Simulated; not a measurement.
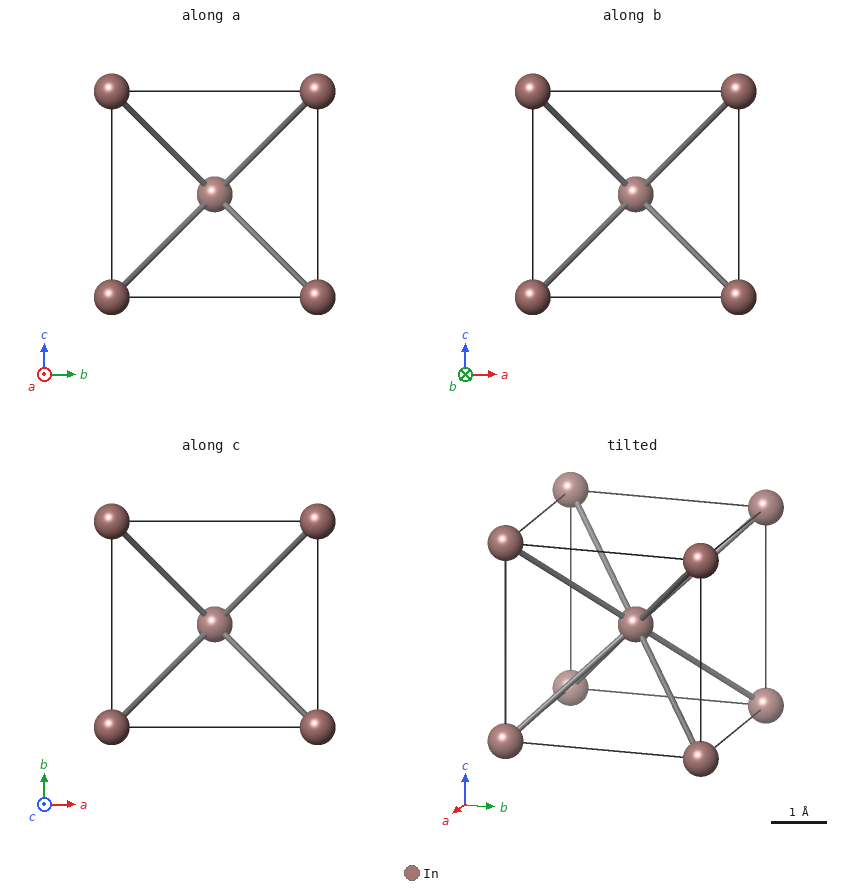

This ball-and-stick model is shown along the a axis, along the b axis, along the c axis and slightly off an axis. The wireframe shows the conventional unit cell.

Lattice parameters: a = 3.7730 Å, b = 3.7730 Å, c = 3.7730 Å, α = 90.000°, β = 90.000°, γ = 90.000°.

**Reconstruct the structure as a CIF in P1 with every atom of the cell.**

```cif
data_structure
_symmetry_space_group_name_H-M 'P 1'
_symmetry_Int_Tables_number 1
_cell_length_a 3.7730
_cell_length_b 3.7730
_cell_length_c 3.7730
_cell_angle_alpha 90.000
_cell_angle_beta 90.000
_cell_angle_gamma 90.000
_cell_volume 53.71
loop_
_atom_site_label
_atom_site_type_symbol
_atom_site_fract_x
_atom_site_fract_y
_atom_site_fract_z
_atom_site_occupancy
In1 In 0.0000 0.0000 0.0000 1
In2 In 0.5000 0.5000 0.5000 1
```

The structure was taken from a structure type filled with this element by a generator (whether the element takes this form wasn't checked). Earlier steps of the study may have refined or changed the cell and positions. It was run through an electronic-structure code as a DFT input.

Cost: the run behind this took 1.1 s of wall time on 2 threads (processor not recorded). The program was a development build.
